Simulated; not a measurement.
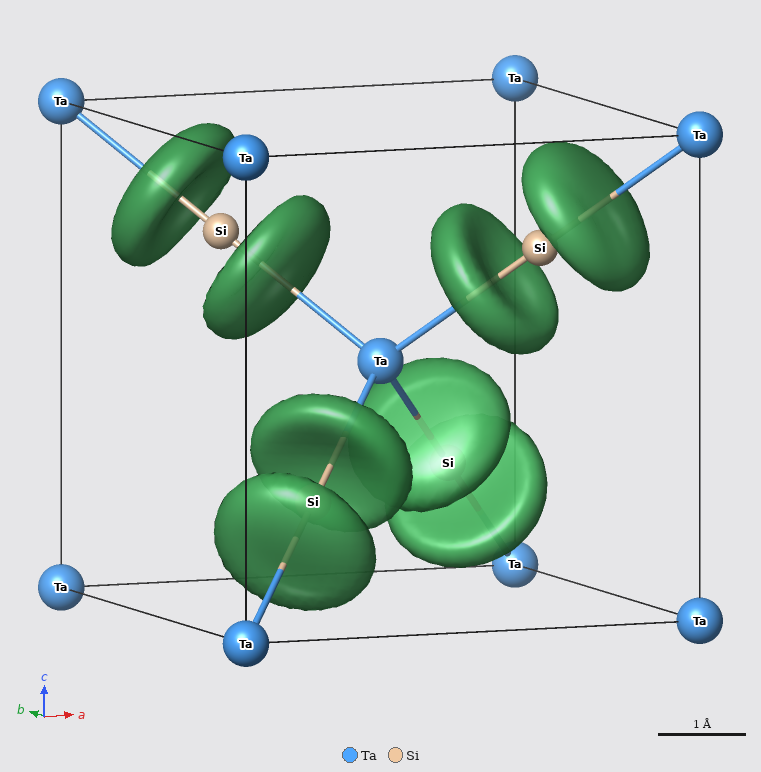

TaSi$_{2}$. Isosurface of the electron localisation function at 0.8 (green), seen slightly off an axis. Core shells and regions of very low density are left out. Sticks mark near contacts.

Space group Pn-3m; started from the cuprite_224 prototype, which need not be the ambient phase.

Level of theory: DFT PBE, scalar-relativistic, plane waves, PAW.

Core electrons are frozen (PAW), and the valence fields are smoothed inside the atomic spheres.

Input

```
crystal:
  lattice:
    - [5.6454013816, 0.0, 0.0]
    - [0.0, 5.6454013816, 0.0]
    - [0.0, 0.0, 5.6454013816]
  atoms:
    - { symbol: Ta, position: [0.0, 0.0, 0.0] }
    - { symbol: Ta, position: [0.5, 0.5, 0.5] }
    - { symbol: Si, position: [0.25, 0.25, 0.25] }
    - { symbol: Si, position: [0.25, 0.75, 0.75] }
    - { symbol: Si, position: [0.75, 0.75, 0.25] }
    - { symbol: Si, position: [0.75, 0.25, 0.75] }
basis:
  ecutwfc: 420
kpoints:
  mp_grid: { grid: [8, 8, 8] }
hamiltonian:
  xc: pbe
scf:
  occupations: { method: gaussian, width: 0.1 }
output:
  forces: true
  stress: true
  eigenvalues: true
  write_density: true
  write_potential: true
  elf: true
  volumetric_format: npy
relax:
  adjacent_minimum: "off"
  f_tol: 0.01
  max_steps: 80
  cell: { stress_tol: 0.05 }
```

Launched as:

```sh
dft run input.yaml --threads 1 --pin off --max-ram 2560MiB --backend cpu --events-out ev --progress --plain --runs-dir out
```

Below, planes, directions and counts refer to the conventional cell (a = 5.65 Å, b = 5.65 Å, c = 5.65 Å, α = 90.00°, β = 90.00°, γ = 90.00°).

The fields are those of the relaxed geometry.

Q: Describe the localisation domains.

A: At this value the surface marks out eight lobes of the valence shell of Si pointing towards Ta (polar bonds), counted in one cell of 6 atoms. Any copies at cell faces, edges or corners count once. Profiles from the grid: Ta–Si (2.45 Å): the ELF peaks at about 0.90 in the valence shell of Si, 0.9 Å from its nucleus, and is about 0.60 at the midpoint.

Q: Metal or insulator at this level of theory?

A: It has no gap at the Fermi level in this calculation.

The PBE cell relaxation behind this (6 atoms in its input) took 36 s of wall time on one thread of Arm Neoverse V1, with a peak memory of 0.47 GiB. The host was shared, and the program was a development build.
